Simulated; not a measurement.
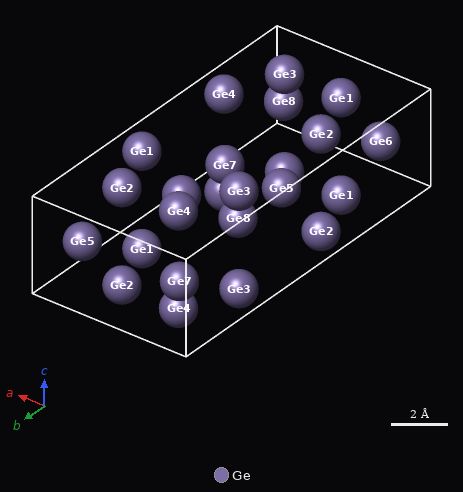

Figure 1. The structure of the first run (spheres-only view of the cell 2 times as large as that of the calculation, set on its symmetry axes, seen at an oblique angle; atoms are numbered from 1 in the order of the input).

## Mending a geometry relaxation on Ge

System: Ge (8 atoms in the cell).
Method of the first run: DFT, PBE, plane waves, PAW, no spin polarisation.

The structure was made by a generator, so it may or may not be a known phase. Some settings of this run were made unusual or wrong on purpose. Text and figures count atoms from 1; the logs count them from 0 in places.

### Input, the first run
```yaml
crystal:
  lattice:
    - [3.4798061111, -7.2075422726, 0.0]
    - [3.4798061111, 7.2075422726, 0.0]
    - [0.0, 0.0, 4.1453177517]
  atoms:
    - { symbol: Ge, position: [0.1482285723, 0.4836568786, 0.0] }
    - { symbol: Ge, position: [0.8517714277, 0.5163431214, 0.0] }
    - { symbol: Ge, position: [0.5163431214, 0.8517714277, 0.0] }
    - { symbol: Ge, position: [0.4836568786, 0.1482285723, 0.0] }
    - { symbol: Ge, position: [0.9049529569, 0.7272753434, 0.5] }
    - { symbol: Ge, position: [0.0950470431, 0.2727246566, 0.5] }
    - { symbol: Ge, position: [0.2727246566, 0.0950470431, 0.5] }
    - { symbol: Ge, position: [0.7272753434, 0.9049529569, 0.5] }
basis:
  ecutwfc: 420
  ecutrho_ratio: 2
kpoints:
  mp_grid: { grid: [6, 6, 10] }
hamiltonian:
  xc: pbe
scf:
  occupations: { method: gaussian, width: 0.1 }
  max_iter: 50
output:
  forces: true
  eigenvalues: true
  stress: true
relax:
  adjacent_minimum: "off"
  f_tol: 0.01
  max_steps: 30
  cell: { stress_tol: 0.1, fix: [volume] }
```

Launched with:
```bash
dft run input.yaml --threads 4 --pin off --max-ram 8192MiB --backend cpu --events-out ev --progress --plain --runs-dir out
```

Hardware: 4 threads of Arm Neoverse V2, 24 GiB of memory available, shared host.

### Output, shortened to warnings, some set-up lines, iterations and results (the first run)
```
Warning: basis.ecutrho_ratio = 2 (ecutrho = 840 eV) is below the records' recommended 1680 eV
Basis set: ecut = 420 eV, 4075 PW (Γ), exchange–correlation on 96×96×48 points (8 copies of the dense FFT grid, shifted against one another)
Symmetry: 8 space group operations
k-points: 78 of 360
Initial density: superposition of atomic densities (neutral atoms: chi_scale 0, normalization atom), corrected by the library's trained network
[...]
SCF iter   1: F=—  HF=-34359.566678 eV  |F-HF|=—  |Δ(HF+E_count)|=         —  Δρ=1.23e-3  dr2=6.18e-3  ethr=1.77e-3  ⟨swp⟩=6.0  Hψ=18649  notcnv=0  defer=2
SCF iter   2: F=—  HF=-34359.563711 eV  |F-HF|=—  |Δ(HF+E_count)|=   2.97e-3  Δρ=8.74e-4  dr2=3.43e-3  ethr=5.52e-6  ⟨swp⟩=2.0  Hψ=6449  notcnv=0  defer=12
SCF iter   3: F=—  HF=-34359.563618 eV  |F-HF|=—  |Δ(HF+E_count)|=   9.30e-5  Δρ=4.49e-4  dr2=4.76e-4  ethr=3.06e-6  ⟨swp⟩=2.0  Hψ=9240  notcnv=0  defer=12
SCF iter   4: F=—  HF=-34359.563307 eV  |F-HF|=—  |Δ(HF+E_count)|=   3.10e-4  Δρ=2.32e-4  dr2=1.54e-4  ethr=4.25e-7  ⟨swp⟩=2.0  Hψ=9232  notcnv=0  defer=12
SCF iter   5: F=—  HF=-34359.563360 eV  |F-HF|=—  |Δ(HF+E_count)|=   5.24e-5  Δρ=1.03e-4  dr2=5.55e-5  ethr=1.37e-7  ⟨swp⟩=2.0  Hψ=9162  notcnv=0  defer=12
[... 42 lines ...]
SCF iter   2: F=—  HF=-34359.568214 eV  |F-HF|=—  |Δ(HF+E_count)|=   2.10e-4  Δρ=6.03e-7  dr2=1.37e-9  ethr=2.57e-12  ⟨swp⟩=3.1  Hψ=12839  notcnv=0
SCF iter   3: F=—  HF=-34359.568214 eV  |F-HF|=—  |Δ(HF+E_count)|=  7.20e-10  Δρ=3.86e-7  dr2=7.86e-10  ethr=1.23e-12  ⟨swp⟩=2.0  Hψ=5673  notcnv=0
SCF iter   4: F=-34359.568214 eV  HF=-34359.568214 eV  |F-HF|=8.73e-11  |Δ(HF+E_count)|=  3.78e-10  Δρ=1.99e-7  dr2=9.04e-11  ethr=1.00e-12  ⟨swp⟩=3.5  Hψ=18167  notcnv=0
SCF 6 converged in 4 iterations: F = -34359.568214 eV  dr2 = 9.04e-11
relax step   6: F+E_penalty+E_count = -34359.56821406 eV  Δ(F+E_penalty+E_count) = -5.093e-10 eV  max|allowed force component| = 2.063e-3 eV/Å  Δτ_max = 0.0000 Å  P = -1.754 …
basis re-selected at this cell: Δ(F+E_penalty+E_count) = -5.093e-10 eV, ΔP = +0.000 GPa vs the last step (what re-selecting the basis moved, of the pressure what is left beyond the Pulay correction that the steps carried, after the strain that the cell walked since its last selection, with what the …
SCF converged after 4 iterations
Free energy (F): -34359.568214 eV
Harris-Foulkes:  -34359.568214 eV  (|F-HF|=8.73e-11)
Internal energy: -34359.567042 eV  (E = F + TS)
E sigma→0 (E₀):  -34359.567628 eV
Entropy (-TS):   -0.001172 eV (-0.147 meV/atom)
Fermi energy:    6.904136 eV
--- Per-component energies (eV) ---
  E_band       = -1363.833997
  E_kinetic    = 880.945765
  E_local      = -20819.607309  (includes V_loc(G=0)·N_el)
  E_nonlocal   = 3341.853637
  E_hartree    = 9118.936780
  E_xc         = -599.292496
  E_vxc        = -509.606262  (∫ρ·V_xc dr)
  E_paw        = -16154.397550  (= ΣΔE_a)
  E_vpaw       = -2495.045219  (= ΣTr[D̂ρ^β])
  E_aug_tail   = -0.247587  (compensation charges beyond the density's cutoff)
  E_ewald      = -10127.758282
  E_smearing   = -0.001172  (= −TS)
  E_closure    = 0.000000  (closes the sum)
  Σ components = -34359.568214   (vs F -34359.568214, Δ=0.00e0)
--- Forces (eV/Å), atoms counted from 1 ---
  atom   1  Ge    -0.00027410    -0.00172433     0.00000000
  atom   2  Ge     0.00027410     0.00172433     0.00000000
  atom   3  Ge     0.00027410    -0.00172433     0.00000000
  atom   4  Ge    -0.00027410     0.00172433     0.00000000
  atom   5  Ge    -0.00076961    -0.00206263     0.00000000
  atom   6  Ge     0.00076961     0.00206263     0.00000000
  atom   7  Ge     0.00076961    -0.00206263     0.00000000
  atom   8  Ge    -0.00076961     0.00206263     0.00000000
  max |Σ_I F_I| component: 0.00e0 eV/Å
--- Stress (GPa, compression-positive) ---
       -1.769982       0.000000       0.000000
        0.000000      -1.722327       0.000000
        0.000000       0.000000      -1.768582
  P = ⅓ Tr σ = -1.7536 GPa (-17.536 kbar)
--- Relaxed structure (4 steps of the walk, 4 accepted, 2 SCFs on fresh bases) ---
  F+E_penalty+E_count = -34359.56821406 eV   max|allowed force component| = 2.063e-3 eV/Å   (the final SCF, on the basis selected at the relaxed cell)
  cell:  # Å, volume = 207.9362 Å³
    - [3.4811638208489764, -7.205634487788945, 0.0]
[...]
```

### Diagnose this run and give a change of the input that cures it.

A setting was made wrong on purpose: a density cutoff below the usual four times the waves' (`basis.ecutrho_ratio`). The density grid cannot represent the products of the waves. The program still converged; that alone doesn't make its numbers results for the intended system. Warnings of the run: the cutoff is below the recommended one.

A run of the same system that converges differs from this input as follows (lines with − go, lines with + come):
```diff
-  ecutrho_ratio: 2
-  max_iter: 50
```

### Output, shortened to warnings, some set-up lines, iterations and results (the second run)
```
Basis set: ecut = 420 eV, 4075 PW (Γ), exchange–correlation on 108×108×60 points (8 copies of the dense FFT grid, shifted against one another)
Symmetry: 8 space group operations
k-points: 78 of 360
Initial density: superposition of atomic densities (neutral atoms: chi_scale 0, normalization atom), corrected by the library's trained network
[...]
SCF iter   1: F=—  HF=-34359.323422 eV  |F-HF|=—  |Δ(HF+E_count)|=         —  Δρ=1.24e-3  dr2=6.23e-3  ethr=1.77e-3  ⟨swp⟩=6.0  Hψ=18719  notcnv=0  defer=2
SCF iter   2: F=—  HF=-34359.321016 eV  |F-HF|=—  |Δ(HF+E_count)|=   2.41e-3  Δρ=9.21e-4  dr2=3.56e-3  ethr=5.56e-6  ⟨swp⟩=2.0  Hψ=7563  notcnv=0  defer=11
SCF iter   3: F=—  HF=-34359.321137 eV  |F-HF|=—  |Δ(HF+E_count)|=   1.22e-4  Δρ=5.44e-4  dr2=7.85e-4  ethr=3.18e-6  ⟨swp⟩=2.0  Hψ=9237  notcnv=0  defer=11
SCF iter   4: F=—  HF=-34359.320625 eV  |F-HF|=—  |Δ(HF+E_count)|=   5.12e-4  Δρ=3.17e-4  dr2=1.93e-4  ethr=7.01e-7  ⟨swp⟩=2.0  Hψ=9236  notcnv=0  defer=11
SCF iter   5: F=—  HF=-34359.320618 eV  |F-HF|=—  |Δ(HF+E_count)|=   6.94e-6  Δρ=1.12e-4  dr2=6.31e-5  ethr=1.72e-7  ⟨swp⟩=2.0  Hψ=9210  notcnv=0  defer=11
[... 17 lines ...]
SCF iter   4: F=—  HF=-34359.320886 eV  |F-HF|=—  |Δ(HF+E_count)|=   1.20e-9  Δρ=6.38e-7  dr2=1.34e-9  ethr=4.56e-12  ⟨swp⟩=2.0  Hψ=9361  notcnv=0
SCF iter   5: F=—  HF=-34359.320886 eV  |F-HF|=—  |Δ(HF+E_count)|=   1.06e-9  Δρ=2.85e-7  dr2=4.43e-10  ethr=1.20e-12  ⟨swp⟩=2.0  Hψ=6510  notcnv=0
SCF iter   6: F=-34359.320886 eV  HF=-34359.320886 eV  |F-HF|=5.82e-11  |Δ(HF+E_count)|=  5.53e-10  Δρ=1.51e-7  dr2=7.98e-11  ethr=1.00e-12  ⟨swp⟩=4.1  Hψ=15766  notcnv=0
SCF 3 converged in 6 iterations: F = -34359.320886 eV  dr2 = 7.98e-11
relax step   3: F+E_penalty+E_count = -34359.32088558 eV  Δ(F+E_penalty+E_count) = +1.017e-6 eV  max|allowed force component| = 4.460e-3 eV/Å  Δτ_max = 0.0000 Å  P = -2.865 …
basis re-selected at this cell: Δ(F+E_penalty+E_count) = +1.017e-6 eV, ΔP = -0.000 GPa vs the last step (what re-selecting the basis moved, of the pressure what is left beyond the Pulay correction that the steps carried, after the strain that the cell walked since its last selection, with what the …
SCF converged after 6 iterations
Free energy (F): -34359.320886 eV
Harris-Foulkes:  -34359.320886 eV  (|F-HF|=5.82e-11)
Internal energy: -34359.319706 eV  (E = F + TS)
E sigma→0 (E₀):  -34359.320296 eV
Entropy (-TS):   -0.001179 eV (-0.147 meV/atom)
Fermi energy:    6.903018 eV
--- Per-component energies (eV) ---
  E_band       = -1363.532102
  E_kinetic    = 880.966021
  E_local      = -20820.763821  (includes V_loc(G=0)·N_el)
  E_nonlocal   = 3341.813572
  E_hartree    = 9119.564980
  E_xc         = -599.305806
  E_vxc        = -509.617408  (∫ρ·V_xc dr)
  E_paw        = -16154.383531  (= ΣΔE_a)
  E_vpaw       = -2495.063313  (= ΣTr[D̂ρ^β])
  E_aug_tail   = 0.002469  (compensation charges beyond the density's cutoff)
  E_ewald      = -10127.213590
  E_smearing   = -0.001179  (= −TS)
  E_closure    = -0.000000  (closes the sum)
  Σ components = -34359.320886   (vs F -34359.320886, Δ=0.00e0)
--- Forces (eV/Å), atoms counted from 1 ---
  atom   1  Ge     0.00155647    -0.00078455     0.00000000
  atom   2  Ge    -0.00155647     0.00078455    -0.00000000
  atom   3  Ge    -0.00155647    -0.00078455     0.00000000
  atom   4  Ge     0.00155647     0.00078455    -0.00000000
  atom   5  Ge    -0.00446023    -0.00130775     0.00000000
  atom   6  Ge     0.00446023     0.00130775    -0.00000000
  atom   7  Ge     0.00446023    -0.00130775    -0.00000000
  atom   8  Ge    -0.00446023     0.00130775     0.00000000
  max |Σ_I F_I| component: 1.39e-17 eV/Å
--- Stress (GPa, compression-positive) ---
       -2.852022      -0.000000       0.000000
       -0.000000      -2.874406       0.000000
        0.000000       0.000000      -2.867482
  P = ⅓ Tr σ = -2.8646 GPa (-28.646 kbar)
--- Relaxed structure (2 steps of the walk, 2 accepted, 1 SCFs on fresh bases) ---
  F+E_penalty+E_count = -34359.32088558 eV   max|allowed force component| = 4.460e-3 eV/Å   (the final SCF, on the basis selected at the relaxed cell)
  cell:  # Å, volume = 207.9362 Å³
    - [3.4802306419228186, -7.206967227101975, 0.0]
[...]
```

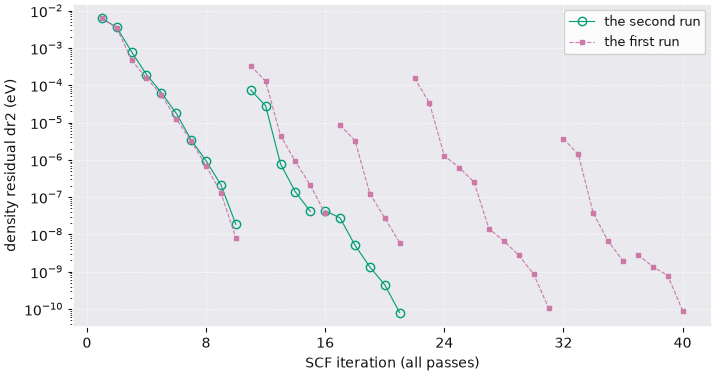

Figure 2. Convergence of the two runs: density residual dr2 against the SCF iteration. A break in a curve parts two SCF passes. The second run takes 21 iterations in all, and the first run takes 40.

### The two runs side by side

| quantity | the first run | the second run |
| --- | --- | --- |
| outcome | converged | converged |
| free energy per atom (eV) | −4294.9460 | −4294.9151 |
| gap on the mesh (eV) | 0.00 | 0.00 |
| pressure (GPa) | −1.75 | −2.86 |
| largest force (eV/Å) | 0.002 | 0.005 |
| SCF iterations | 40 | 21 |
| irreducible k-points | 78 | 78 |
| wall time (shared host) | 2.3 min | 44 s |

The free energy of the second run is 30.9 meV per atom higher, which comes mainly from the change of cutoff or grids; a solver setting shouldn't move a converged energy. The pressure goes from −1.75 to −2.86 GPa. The SCF takes 21 iterations over all geometry steps against 40. On the same kind of shared host the second run took about 0.32 times as long.
